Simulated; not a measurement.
# Calculations on Si₅W₃

**1. Relaxation**

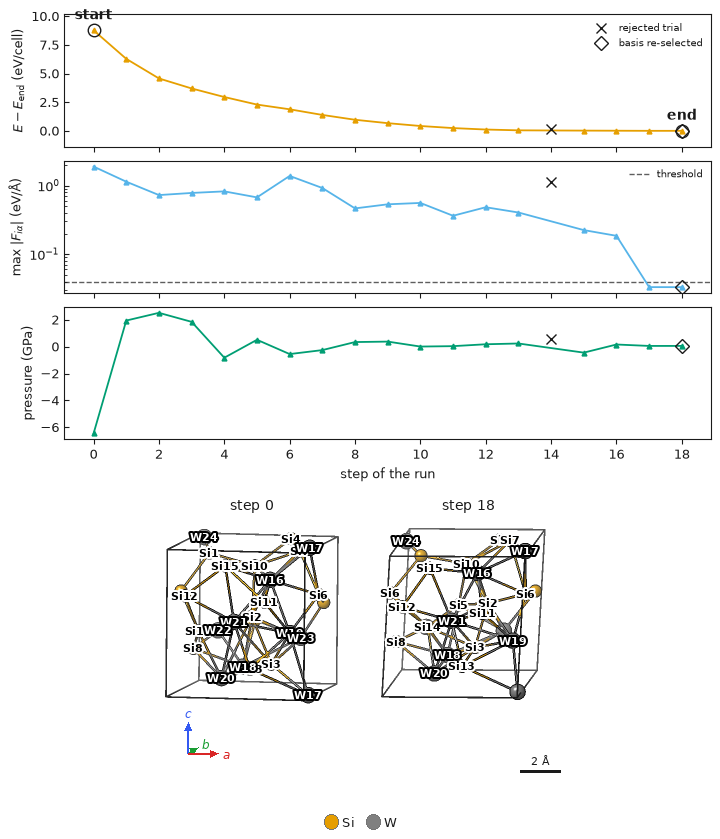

First and last geometry of a relaxation of an amorphous cell of composition Si5W3 (coarse preliminary run), with the history of the run. A ball-and-stick model of the cell of the calculation (origin shifted), seen slightly off an axis.

Case: the last frame of the dynamics.

Computed with an electronic-structure code, DFT PBE, scalar-relativistic, plane waves, PAW. Set-up: plane-wave cutoff 420 eV; k-point mesh 2 × 2 × 2; occupations gaussian; smearing width 0.1 eV; mesh shifted by (0.5, 0.5, 0.5); no spin polarisation; cell and atoms relaxed; force threshold 0.04 eV/Å; at most 70 steps.

### Did the run converge, and what did it change?

It converged. The energy falls by 8.771 eV per cell of the calculation in 16 accepted moves (18 points after the start). Largest force component left free by the constraints: 1.9 eV/Å at the start, 0.033 eV/Å at the end. Pressure: −6.46 GPa at the start and 0.05 GPa at the end. The line search rejected the trial step at point 14 of the run, counted from 0. At 1 point the geometry stayed and the basis and grid were re-selected for the new cell (energy shift of less than 0.05 meV per cell of the calculation at most each time). The atom that moves furthest relative to the cell is a Si atom (1.34 Å along [3 1 1]). Largest moves by element: Si 1.34 Å, W 0.75 Å. The drawn cell changes as follows: a 7.205 → 7.244 Å (+0.6 %), b 7.492 → 7.269 Å (−3.0 %), c 7.497 → 7.154 Å (−4.6 %), α 87.5° → 78.6°, β 89.9° → 87.3°, γ 91.3° → 100.6°; the volume changes by −10.5 %. Some distances before and after: Si–W 4.324 → 2.777 Å, Si–Si 4.080 → 2.635 Å, Si–Si 4.417 → 2.976 Å, Si–W 2.954 → 4.382 Å. New near contacts form, among them: Si–W (3.96 → 2.56 Å), W–W (3.57 → 2.81 Å), W–W (3.76 → 3.05 Å), W–W (3.89 → 3.18 Å). Near contacts open, among them: W–W (2.93 → 3.94 Å). Among the angles between lasting bonds that change: Si–Si–W 120.7° → 58.1°, Si–Si–W 71.2° → 128.9°, Si–Si–W 83.8° → 136.9°.

Limits of the set-up: the periodic images lie only 7.2 Å apart, so the values are limited by the cell's size.

**2. Dynamics**

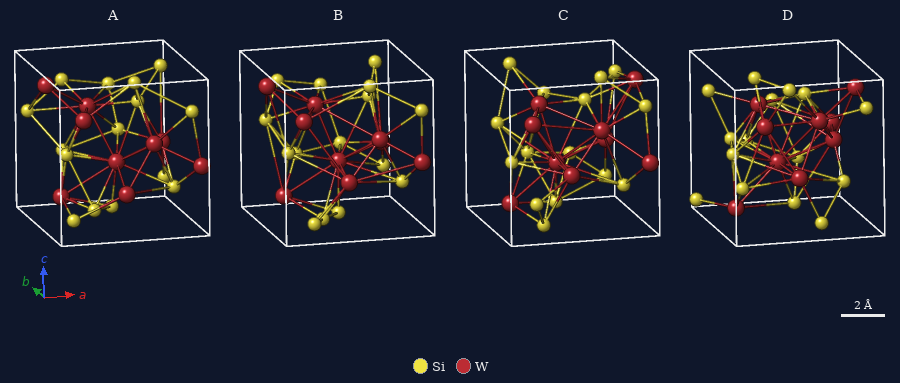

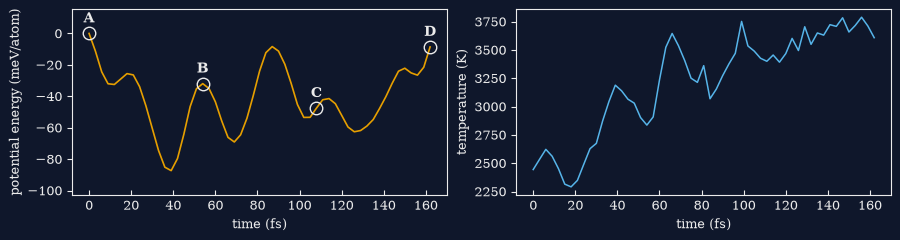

A Born-Oppenheimer molecular dynamics run of an amorphous cell of composition Si$_{5}$W$_{3}$ (24 atoms in the cell), 162 fs long. It starts from the last geometry of an earlier run, with fresh velocities. Frames (A at 0 fs, B at 54 fs, C at 108 fs, D at 162 fs) and the history of the run. A ball-and-stick model of the simulation cell, seen slightly off an axis. Atoms that leave the cell re-enter on the other side. Bonds to atoms that aren't drawn are left out.

These are results of DFT PBE, scalar-relativistic, plane waves, PAW, not measurements. Settings: plane-wave cutoff 420 eV; k-point mesh 1 × 1 × 1; Fermi-Dirac smearing 0.22 eV; volume 1.05 times that of the reference cell; set temperature 2550 K; time step 3 fs.

Input file:
```yaml
crystal:
  lattice:
    - [7.204199, -0.081882, 0.007051]
    - [-0.081882, 7.490234, 0.162359]
    - [0.007051, 0.162359, 7.495186]
  atoms:
    - { symbol: Si, position: [0.6455330861, 0.8584088179, 0.4848694241] }
    - { symbol: Si, position: [0.8938803699, 0.7164931397, 0.9114086918] }
    - { symbol: Si, position: [0.018674572, 0.7975500637, 0.6603913385] }
    - { symbol: Si, position: [0.1298859698, 0.1622165501, 0.1087199262] }
    - { symbol: Si, position: [0.9067023586, 0.0638857397, 0.7808693929] }
    - { symbol: Si, position: [0.5339736809, 0.6509973015, 0.050752214] }
    - { symbol: Si, position: [0.2778972729, 0.8854166203, 0.3687769459] }
    - { symbol: Si, position: [0.6127047813, 0.9605422345, 0.7523783077] }
    - { symbol: Si, position: [0.2730321139, 0.8731224363, 0.8245160496] }
    - { symbol: Si, position: [0.9722939857, 0.9247687802, 0.1420855661] }
    - { symbol: Si, position: [0.3378924632, 0.388666329, 0.1043816594] }
    - { symbol: Si, position: [0.5727874868, 0.2361248038, 0.9452586024] }
    - { symbol: Si, position: [0.1950949821, 0.5220731074, 0.4360946411] }
    - { symbol: Si, position: [0.6733316719, 0.5039923776, 0.7521026481] }
    - { symbol: Si, position: [0.8746619702, 0.3873622092, 0.2201628766] }
    - { symbol: W, position: [0.1966837224, 0.6606911341, 0.1322625593] }
    - { symbol: W, position: [0.5321525467, 0.5266182943, 0.3664503483] }
    - { symbol: W, position: [0.9738015293, 0.0832603892, 0.4218702173] }
    - { symbol: W, position: [0.3530048393, 0.5659070401, 0.7267417948] }
    - { symbol: W, position: [0.8490664796, 0.5643238966, 0.4665163009] }
    - { symbol: W, position: [0.01345796, 0.3655511013, 0.9337344041] }
    - { symbol: W, position: [0.7075108718, 0.2577521689, 0.5385786309] }
    - { symbol: W, position: [0.2264477969, 0.2316212784, 0.7261463597] }
    - { symbol: W, position: [0.480510093, 0.1311145324, 0.2611380053] }
  symmetry: { detect: false }
basis:
  ecutwfc: 420
  xc_grid: 1
kpoints:
  mp_grid: { grid: [1, 1, 1], shift: [0.25, 0.25, 0.25] }
hamiltonian:
  xc: pbe
scf:
  occupations: { method: fermi_dirac, width: 0.2197 }
  lower_state_search: "off"
  convergence: { dr2_threshold: 1.0e-05 }
output:
  forces: true
  stress: true
md:
  timestep: 3.0
  n_steps: 54
  ensemble: nvt_langevin
  friction: 0.005
  temperature: 2550.0
  initial_velocities: maxwell_boltzmann
  seed: 9306
```

Launched with:
```bash
dft run input.yaml --threads 2 --pin off --max-ram 5120MiB --backend cpu --events-out ev --progress --plain --runs-dir out
```

Q: Describe the run.

A: Over the second half the temperature averages 3534 K (spread ±183 K). That is still far from the set 2550 K: the thermostat hasn't settled it within this run. The potential energy in the second half lies on average 36.9 meV per atom below the first frame. The mean pressure there is 2.9 GPa. Root-mean-square distances from the starting positions over the second half, with the common drift of all atoms taken out: Si 0.91 Å, W 0.65 Å. That is already a fair part of the typical shortest distance between atoms in the first frame, about 2.3 Å and still growing, as in a liquid, though 162 fs is too short to measure diffusion. Bond changes: 12 Si–Si bonds form between 42 fs and 162 fs; 10 Si–Si bonds break between 72 fs and 156 fs.

Limits of the set-up: the periodic images lie only 7.2 Å apart, so the values are limited by the cell's size.

Cost: 6.2 min on 2 threads of AMD EPYC (Zen 3), on a shared host, peak memory 0.63 GiB.

**3. Dynamics**

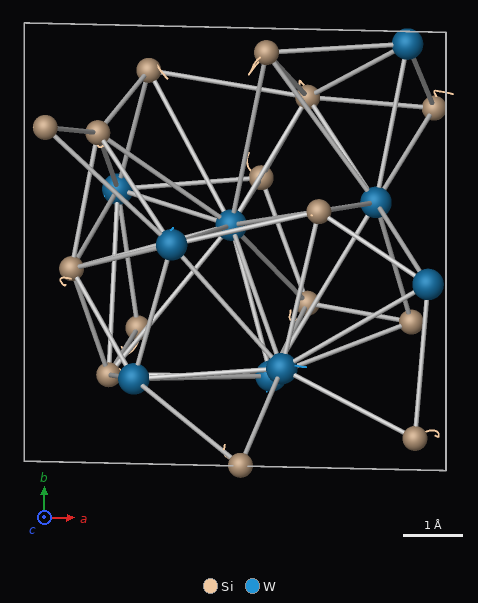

A Born-Oppenheimer molecular dynamics run of an amorphous cell of composition Si₅W₃ (24 atoms in the cell), 123 fs long. It starts from the last geometry of an earlier run, with fresh velocities. Lines trace each atom's path, in the colour of its element; spheres stand at the starting positions. Seen along the c axis in the simulation cell.

Computed with DFT PBE, scalar-relativistic, plane waves, PAW. Settings: plane-wave cutoff 420 eV; k-point mesh 1 × 1 × 1; Fermi-Dirac smearing 0.05 eV; volume 1.05 times that of the reference cell; set temperature 300 K; time step 3 fs.

### Describe the motion.

Root-mean-square distances from the starting positions over the second half, with the common drift of all atoms taken out: Si 0.35 Å, W 0.22 Å. The run lasts only 123 fs, too short to tell vibration from diffusion. The mean temperature in the second half is 497 K (standard deviation 25 K). That is above the set 300 K, because the structure releases potential energy faster than the thermostat removes it. The temperature is still falling (695 K in the second quarter, 479 K in the last), so the run isn't equilibrated. The potential energy still changes at the end, so equilibrium isn't shown. The potential energy in the second half lies on average 114 meV per atom below the first frame. The mean pressure there is −6.1 GPa.

Limits of the set-up: the periodic images lie only 7.2 Å apart, so the values are limited by the cell's size.
